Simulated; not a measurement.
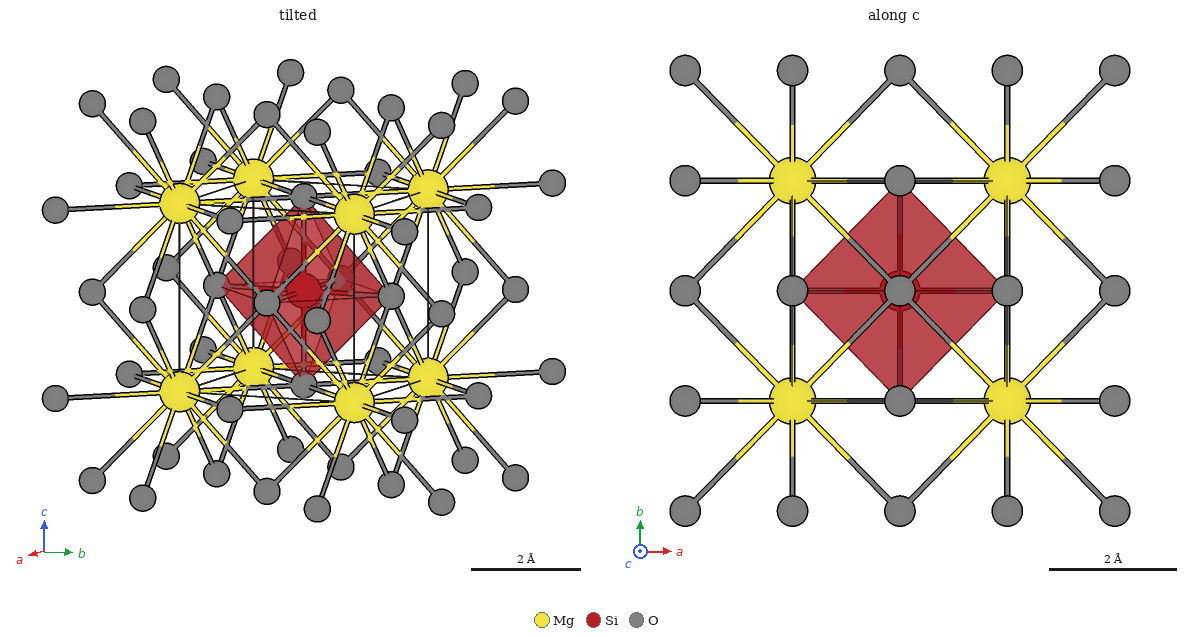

Polyhedral drawing of the structure, looking slightly off an axis and along the c axis. The lines enclose the unit cell; boundary atoms appear with their images. Some atoms of the next cells are drawn as well.

MgSiO$_{3}$, a = 3.408 Å, b = 3.496 Å, c = 3.496 Å, α = 90.00°, β = 90.00°, γ = 90.00°. Strictly the space group is P4/mmm (No. 123, within 0.01 Å). It is a distorted form of a primitive cubic structure, space group Pm-3m (No. 221) within 0.25 Å: cubic perovskite. It goes back to a structure type filled with these elements by a generator (whether the compound takes this form wasn't checked). The cell was then strained or its atoms displaced on purpose. It went into a calculation with the program.

This one geometry was computed with an electronic-structure code (DFT, plane waves, PAW) at three levels of theory: PBE, HSE06 and r2SCAN. It was relaxed with r2SCAN and then strained.

Q: Which level gives the highest pressure at this volume, and what does that say about its equilibrium volume?

A: Highest: PBE (14.2 GPa), which points to the largest equilibrium volume. Lowest, with the smallest volume: HSE06 (5.6 GPa). Levels within 0.5 GPa of each other can't be told apart.

Q: How does the band gap change with the level of theory?

A: PBE: a gap of 2.74 eV, indirect; r2SCAN: a gap of 3.61 eV, indirect; HSE06: a gap of 4.43 eV, indirect.

Q: Collect the results in a table.

A:
| level | cutoff (eV) | k-mesh of the run's cell | gap (eV) | pressure (GPa) |
| --- | --- | --- | --- | --- |
| PBE | 420 | 8×8×8 | 2.74 | 14.2 |
| HSE06 | 420 | 4×4×4 | 4.43 | 5.6 |
| r2SCAN | 500 | 8×8×8 | 3.61 | 7.0 |

Gaps are taken on the k-mesh or band path of each run.

Wall time of the runs with 5 atoms in the input: PBE single point, 2.5 s; r2SCAN single point, 7.2 s; HSE06 single point, 19 s. They ran on 2 threads (processor not recorded). Launch command: `dft run input.yaml --threads 2 --pin off --max-ram 2211MiB --backend cpu --events-out ev --progress --plain --runs-dir out`. This isn't a like-for-like benchmark. The program was a development build.
